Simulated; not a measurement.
Consider TiH2.

```xyz
12
Lattice="3.1304 -1.8073 2.5562 0.0000 3.6147 2.5562 -3.1304 -1.8073 2.5562" Properties=species:S:1:pos:R:3 pbc="T T T"
Ti    0.0000    0.0000    0.0000
Ti    0.0000   -1.8073    2.5562
Ti   -1.5652    0.9037    2.5562
Ti    1.5652    0.9037    2.5562
H     0.0000    0.0000    1.9171
H     0.0000   -1.8073    4.4732
H    -1.5652    0.9037    4.4732
H     1.5652    0.9037    4.4732
H    -1.5652   -0.9037    3.1953
H     1.5652   -0.9037    3.1953
H     0.0000    1.8073    3.1953
H     0.0000    0.0000    5.7515
```

Space group Fm-3m; a structure generated by program, which may or may not match a known phase; computed without spin polarisation.

These are results of an electronic-structure code, DFT PBE, scalar-relativistic, plane waves, PAW, not measurements.

What can the converged valence pseudo-density and electron localisation function tell about the bonding?

Answer. Ti–H (1.92 Å): ρ at the midpoint is about 0.46 e/Å³; the ELF climbs to about 1 towards the hydrogen.

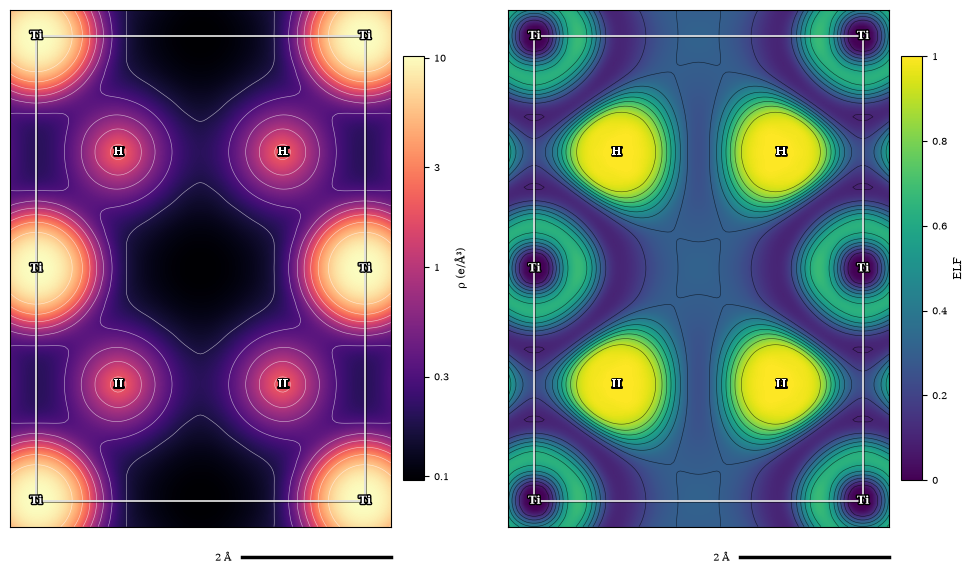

Computed valence pseudo-density and electron localisation function on the (101) plane of the conventional cell, in this order. 

The PBE cell relaxation behind this (3 atoms in its input) needed 1.9 min of wall time on one thread of Arm Neoverse N1, with a peak memory of 0.45 GiB. Launch command: `dft run input.yaml --threads 1 --pin off --max-ram 2560MiB --backend cpu --events-out ev --progress --plain --runs-dir out`. The host was shared with other jobs. The program was a development build.
